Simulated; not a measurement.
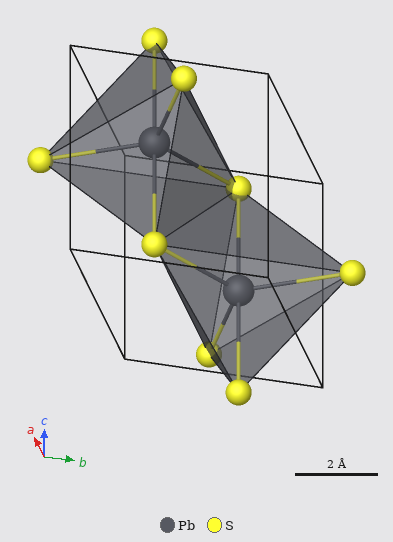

*The structure as given in the input (polyhedral view of the cell of the calculation, seen at an oblique angle; polyhedra are completed across the faces of the cell).*

**Run report: PbS, Wannier-function calculation**

- system: PbS (4 atoms in the cell)
- method: maximally localised Wannier functions of PBE bands, plane waves, PAW, no spin polarisation

The structure was built on a prototype by a generator. The geometry comes from this level: r2SCAN. It belongs to a series of runs on one base structure; here: all s p, disentangled.

**What the program printed**
```
scf.n_extra_bands = 16 over 20 filled bands (N_el = 40.0): the run solves 36 bands
Engine: dft, aarch64-unknown-linux-gnu
Pseudopotentials: kind: paw
Pseudopotential: Pb, paw, valence charge 14, recommended cutoff 420 eV (normal), Pb.paw
Pseudopotential: S, paw, valence charge 6, recommended cutoff 420 eV (normal), S.paw
Functional definition: PBE
  parameter kappa = 0.804
  parameter beta = 0.06672455060314922
  exchange = pbe_x(kappa = kappa, mu = beta*pi^2/3)
  correlation = pbe_c(beta = beta)
Crystal: 4 atoms, lattice volume = 129.689 Å³
Basis set: ecut = 420 eV, 2523 PW (Γ)
Bands: 36, of which v1, the nominal top of the filled ones, is band 20 counted from 1 (19 counted from 0)
Symmetry: 24 space group operations
Space group: P63/mmc (ITA 194), of the structure as read, at distance tolerance 5.1e-5 Å
k-points: 21 of 144
Non-local potential: Pb, projectors of the file, l = 0: 2, l = 1: 2, l = 2: 2, l = 3: 2
Non-local potential: S, projectors of the file, l = 0: 2, l = 1: 2, l = 2: 2
PAW form: soft (Blöchl's): semilocal exchange-correlation on the pseudo side does not see the compensation charge
PAW one-centre angular grid: Pb, 590 points (default); XC on 64 Gauss nodes
PAW one-centre angular grid: S, 110 points (default); XC on 64 Gauss nodes
Initial density: superposition of atomic densities (neutral atoms: chi_scale 0, normalization atom), corrected by the library's trained network
Initial wavefunctions: pseudopotential atomic-orbital guess
Functional: x = pbe(κ = 0.804, μ = 0.2195149727645171), c = pbe(β = 0.06672455060314922)
SCF iter   1: F=—  HF=-25618.828756 eV  |F-HF|=—  |Δ(HF+E_count)|=         —  Δρ=1.54e-3  dr2=6.85e-3  ethr=1.77e-3  ⟨swp⟩=4.9  Hψ=2780  notcnv=0  defer=278
preconditioner: auto → Resta (q_TF=auto, 2.243 Å⁻¹)  ε∞=2.3  [insulator: Δε(μ)=1.444 eV  Ē_g=18.075 eV  n_scr=22 (ndim 8)  ℏωp=20.6 eV  f_vac=0.123  ε∞_Penn≈2.3]
SCF iter   2: F=—  HF=-25618.825726 eV  |F-HF|=—  |Δ(HF+E_count)|=   3.03e-3  Δρ=6.59e-4  dr2=9.12e-4  ethr=1.71e-5  ⟨swp⟩=3.0  Hψ=1335  notcnv=0  defer=292
SCF iter   3: F=—  HF=-25618.826150 eV  |F-HF|=—  |Δ(HF+E_count)|=   4.24e-4  Δρ=3.01e-4  dr2=2.67e-4  ethr=2.28e-6  ⟨swp⟩=2.1  Hψ=629  notcnv=0  defer=292
SCF iter   4: F=—  HF=-25618.826378 eV  |F-HF|=—  |Δ(HF+E_count)|=   2.28e-4  Δρ=5.38e-5  dr2=6.92e-6  ethr=6.68e-7  ⟨swp⟩=2.0  Hψ=791  notcnv=0  defer=291
SCF iter   5: F=—  HF=-25618.826393 eV  |F-HF|=—  |Δ(HF+E_count)|=   1.53e-5  Δρ=2.19e-5  dr2=7.08e-7  ethr=1.73e-8  ⟨swp⟩=2.1  Hψ=804  notcnv=0  defer=232
SCF iter   6: F=-25618.826396 eV  HF=-25618.826396 eV  |F-HF|=1.39e-7  |Δ(HF+E_count)|=   2.44e-6  Δρ=3.72e-6  dr2=1.84e-8  ethr=2.50e-10  ⟨swp⟩=13.3  Hψ=5249  notcnv=0
SCF 1 converged in 6 iterations: F = -25618.826396 eV  dr2 = 1.84e-8
  greatest PAW one-centre occupation: 0.982 electrons in one spin orbital (limit 2), on the Pb atom at site 1 (counted from 0), in its partial waves of l = 2
NSCF: frozen V_eff on 93 k-points
NSCF: frozen V_eff on 25 k-points
the Wannier pass solved 25 of the 144 points of its mesh, and has the states at the others by symmetry: states obtained by the crystal's operations at points that were solved too leave a residual of 2.34e-13 eV (read by the count's bands and the next), within 5.56e-6 eV
NSCF: frozen V_eff on 25 k-points
the Wannier pass solved 25 of the 144 points of its mesh, and has the states at the others by symmetry: states obtained by the crystal's operations at points that were solved too leave a residual of 3.33e-13 eV (read by the count's bands and the next), within 5.56e-6 eV
NSCF: frozen V_eff on 25 k-points
the Wannier pass solved 25 of the 144 points of its mesh, and has the states at the others by symmetry: states obtained by the crystal's operations at points that were solved too leave a residual of 5.38e-13 eV (read by the count's bands and the next), within 5.56e-6 eV
SCF converged after 6 iterations
Free energy (F): -25618.826396 eV
Harris-Foulkes:  -25618.826396 eV  (|F-HF|=1.39e-7)
Internal energy: -25618.826396 eV  (E = F + TS)
E sigma→0 (E₀):  -25618.826396 eV
Fermi energy:    5.829690 eV
--- Per-component energies (eV) ---
  E_band       = -205.805389
  E_kinetic    = 785.911668
  E_local      = -3001.914015  (includes V_loc(G=0)·N_el)
  E_nonlocal   = 756.846441
  E_hartree    = 1181.752239
  E_xc         = -636.203717
  E_vxc        = -439.682445  (∫ρ·V_xc dr)
  E_paw        = -22006.541227  (= ΣΔE_a)
  E_vpaw       = -670.475774  (= ΣTr[D̂ρ^β])
  E_aug_tail   = 0.000099  (compensation charges beyond the density's cutoff)
  E_ewald      = -2698.677884
  E_smearing   = -0.000000  (= −TS)
  E_closure    = -0.000000  (closes the sum)
  Σ components = -25618.826396   (vs F -25618.826396, Δ=0.00e0)
--- Band table (eV; the first three rows and the last of 21) ---
  k-point 0: bands = ["-10.9396", "-10.8473", "-10.8473", "-10.8467", "-10.8467", "-10.8455", "-10.8455", "-10.8197", "-10.7967", "-10.7967", "-7.1484", "-5.7089", "-1.1038", "-0.0808", "1.3058", "2.8028", "2.8028", "3.9339", "3.9493", "3.9493", "7.8528", "7.8528", "9.1914", "9.1914", "10.9003", "11.2078", "11.3909", "12.5037", "12.5037", "14.3232", "14.3232", "14.3586", "15.4249", "16.3095", "18.5520", "18.5520"]
  k-point 1: bands = ["-10.9146", "-10.8592", "-10.8592", "-10.8525", "-10.8525", "-10.8288", "-10.8262", "-10.8262", "-10.7987", "-10.7987", "-6.9871", "-5.9763", "-1.2998", "-0.5386", "2.4294", "2.9663", "2.9663", "3.7864", "3.7864", "4.6940", "7.8551", "7.8551", "8.7865", "8.7865", "9.1504", "10.2624", "11.2514", "13.2240", "13.2240", "13.4801", "15.1178", "15.1178", "17.0574", "17.1954", "17.1954", "17.8970"]
  k-point 2: bands = ["-10.8637", "-10.8637", "-10.8603", "-10.8603", "-10.8603", "-10.8603", "-10.8083", "-10.8083", "-10.8083", "-10.8083", "-6.5348", "-6.5348", "-1.1537", "-1.1537", "3.3742", "3.3742", "3.3742", "3.3742", "4.5227", "4.5227", "8.1486", "8.1486", "8.1486", "8.1486", "8.4012", "8.4012", "12.0784", "12.0784", "14.9225", "14.9225", "14.9225", "14.9225", "17.0769", "17.0769", "17.0769", "17.0769"]
  k-point 20: bands = ["-10.8688", "-10.8688", "-10.8498", "-10.8498", "-10.8405", "-10.8405", "-10.8184", "-10.8184", "-10.8153", "-10.8153", "-6.0476", "-6.0476", "-2.5552", "-2.5552", "2.2983", "2.2983", "4.4093", "4.4093", "5.8297", "5.8297", "7.2487", "7.2487", "8.6206", "8.6206", "9.9259", "9.9259", "12.6039", "12.6039", "14.2446", "14.2446", "15.4634", "15.4634", "17.0593", "17.0593", "17.2713", "17.2713"]
Wannier search: line search 1 of at most 3000: gauge-dependent spread (as the search counts it) 10.2078940 Å², largest recent change 2.7e0 Å² and fall left 8.4e-3 Å² against conv_tol 1.0e-8 Å², 0 stops escaped
```

**File rho_z.tsv**
```
# z_ang	rho[e/angstrom^3]
# format = dft-planar-average/11
# lattice	4.997087962	-0.000000000	0.000000000
# lattice	-2.498543981	4.327605120	0.000000000
# lattice	0.000000000	0.000000000	5.997070714
# sites	4
# site	82	0.000000000	2.885070080	1.499267679
# site	82	2.498543981	1.442535040	4.497803036
# site	16	2.498543981	1.442535040	1.499267679
# site	16	0.000000000	2.885070080	4.497803036
0.000000	5.946613e-2
0.133268	6.336822e-2
0.266536	7.577930e-2
0.399805	9.883715e-2
0.533073	1.359664e-1
0.666341	1.918261e-1
0.799609	2.699858e-1
0.932878	3.681451e-1
1.066146	4.762826e-1
1.199414	5.791224e-1
1.332682	6.587245e-1
1.465951	6.972030e-1
1.599219	6.840468e-1
1.732487	6.230074e-1
1.865755	5.294409e-1
1.999024	4.218385e-1
2.132292	3.170268e-1
2.265560	2.280763e-1
2.398828	1.612506e-1
2.532097	1.153739e-1
2.665365	8.579383e-2
2.798633	6.840846e-2
2.931901	6.043124e-2
3.065169	6.043124e-2
3.198438	6.840846e-2
3.331706	8.579383e-2
3.464974	1.153739e-1
3.598242	1.612506e-1
3.731511	2.280763e-1
3.864779	3.170268e-1
3.998047	4.218385e-1
4.131315	5.294409e-1
4.264584	6.230074e-1
4.397852	6.840468e-1
4.531120	6.972030e-1
4.664388	6.587245e-1
4.797657	5.791224e-1
4.930925	4.762826e-1
5.064193	3.681451e-1
5.197461	2.699858e-1
5.330730	1.918261e-1
5.463998	1.359664e-1
5.597266	9.883715e-2
5.730534	7.577930e-2
5.863802	6.336822e-2
```

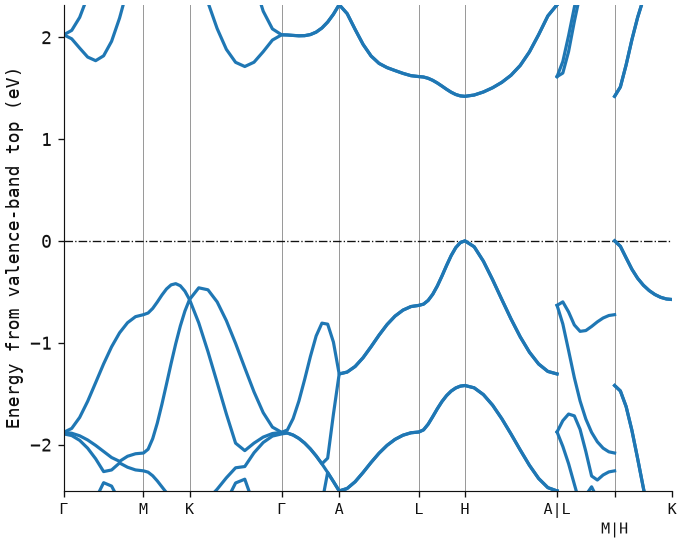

*Band structure along Γ–M–K–Γ–A–L–H–A|L–M|H–K, with energies from the valence-band top.*

There is a gap of 1.42 eV on this path, direct, at H.

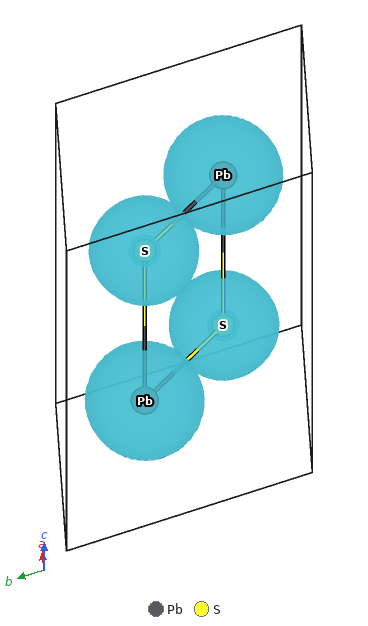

*Isosurface of the valence charge density (pseudo) at 0.6 e/Å³ (cyan), seen at an oblique angle. Sticks mark near contacts. The outline is the cell set on symmetry axes.*

At this value the density breaks into separate islands; it holds about 65 % of the electrons treated as valence (semicore included). It is pinched off along the Pb–S (2.89 Å) and Pb–S (3.00 Å) contacts. On the grid the lowest density along these lines, outside the cores, is 0.26 e/Å³ (Pb–S, 2.89 Å) and 0.21 e/Å³ (Pb–S, 3.00 Å). In a PAW calculation such maps are meaningful between the atoms, not at the nuclei.

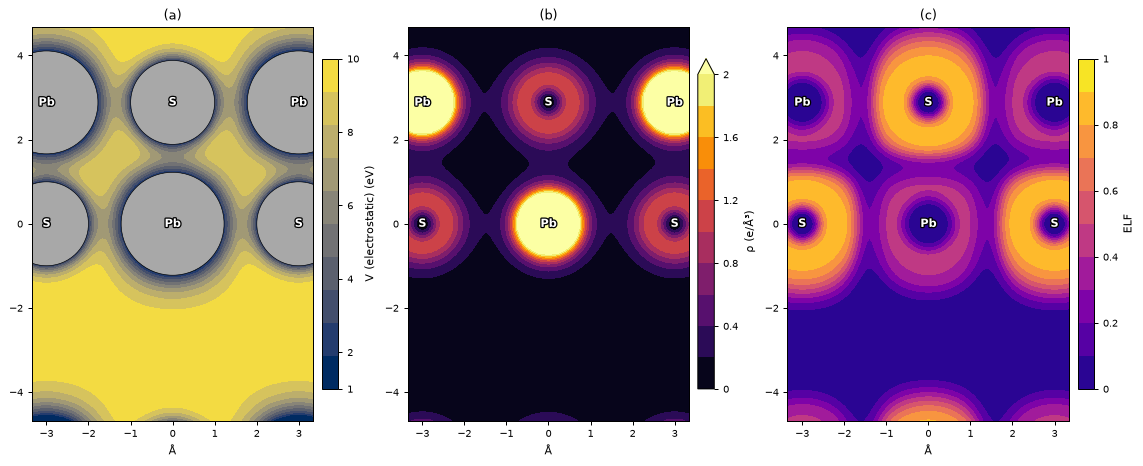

*(a) electrostatic potential energy of an electron; (b) valence electron density; (c) ELF on the (110) plane of the conventional cell. Grey discs, where drawn, cover atomic cores.*

Pb–S (2.89 Å): ρ at the midpoint is about 0.26 e/Å³; the ELF peaks at about 0.85 in the valence shell of S, 0.8 Å from its nucleus, and drops to about 0.25 between the two atoms. Pb–S (3.00 Å): ρ is about 0.21 e/Å³ halfway; the ELF peaks at about 0.85 in the valence shell of S, 0.9 Å from its nucleus, and drops to about 0.20 between the two atoms. Away from the nuclei the density in this plane falls to 0.003 e/Å³ at its lowest. Outside the cores the potential energy rises away from the atoms and is highest about 1.9 Å from the nearest atoms; outside the discs it spans about 9 eV, and its zero is arbitrary.

This output came from the following input.

**Input file**
```yaml
crystal:
  lattice:
    - [4.9970879619, 0.0, 0.0]
    - [-2.4985439809, 4.3276051199, 0.0]
    - [0.0, 0.0, 5.9970707141]
  atoms:
    - { symbol: Pb, position: [0.3333333333, 0.6666666667, 0.25] }
    - { symbol: Pb, position: [0.6666666667, 0.3333333333, 0.75] }
    - { symbol: S, position: [0.6666666667, 0.3333333333, 0.25] }
    - { symbol: S, position: [0.3333333333, 0.6666666667, 0.75] }
kpoints:
  mp_grid: { grid: [6, 6, 4] }
  band_path:
    path:
      - [[0.0, 0.0, 0.0], [0.5, -4.363292015109e-17, 0.0], [0.3333333333333, 0.3333333333333, 0.0], [0.0, 0.0, 0.0], [0.0, 0.0, 0.5], [0.5, -4.363292015109e-17, 0.5], [0.3333333333333, 0.3333333333333, 0.5], [0.0, 0.0, 0.5]]
      - [[0.5, -4.363292015109e-17, 0.5], [0.5, -4.363292015109e-17, 0.0]]
      - [[0.3333333333333, 0.3333333333333, 0.5], [0.3333333333333, 0.3333333333333, 0.0]]
    npoints: 10
hamiltonian:
  xc: pbe
scf:
  occupations: { method: fixed }
  n_extra_bands: 16
output:
  forces: false
  stress: false
  eigenvalues: true
  wannier:
    kmesh: [6, 6, 4]
    projections:
      - { species: S, l: s, shell: 3 }
      - { species: S, l: p, shell: 3 }
      - { species: Pb, l: s, shell: 6 }
      - { species: Pb, l: p, shell: 6 }
    minimise: true
    write_hr: true
    conv_tol: 1.0e-08
    max_iter: 3000
    disentanglement: { window: [-20.17, 23.25], frozen_window: [-2.17, 8.75] }
  write_density: true
  write_potential: true
  elf: true
  volumetric_format: npy
```

**File wannier.win**
```
! dft wannier90 interface
! projections by site (counted from 0) and shell: 2 3S, 3 3S, 2 3P, 3 3P, 0 6S, 1 6S, 0 6P, 1 6P
! states of the run's bands (counted from 1): 11-52
num_bands = 42
num_wann  = 16
num_iter  = 2000
conv_tol = 1e-8
conv_window = 5
dis_win_min = -20.17
dis_win_max = 23.25
dis_froz_min = -2.17
dis_froz_max = 8.75
dis_num_iter = 10000
guiding_centres = true
shell_list = 2 1
write_hr = true

begin unit_cell_cart
Ang
        4.997087961870668  -2.8867406373791627e-11                      0.0
       -2.498543980910334        4.327605119939837                      0.0
                      0.0                      0.0             5.9970707141
end unit_cell_cart

begin atoms_frac
Pb        0.3333333333333333       0.6666666666666666                     0.25
Pb        0.6666666666666666       0.3333333333333333                     0.75
S         0.6666666666666666       0.3333333333333333                     0.25
S         0.3333333333333333       0.6666666666666666                     0.75
end atoms_frac

mp_grid = 6 6 4
```

Launch command:
```bash
dft run input.yaml --threads 4 --pin off --max-ram 3686MiB --backend cpu --events-out ev --progress --plain --runs-dir out
```

**Key numbers**

- outcome: converged
- space group (tolerance 0.01 Å): P6₃/mmc (194)
- electrons treated: 40
- free energy: −25618.8264 eV
- total spread of the Wannier functions: 28.647 Å²
- Fermi energy: 5.830 eV
- gap on the k-point mesh: 1.42 eV
- hardware: 4 threads of Arm Neoverse V2, 24 GiB of memory available, shared host
- wall time: 22 s (CPU time 82 s)
- peak memory: 0.86 GiB

Spin–orbit coupling is left out, which matters for Pb.
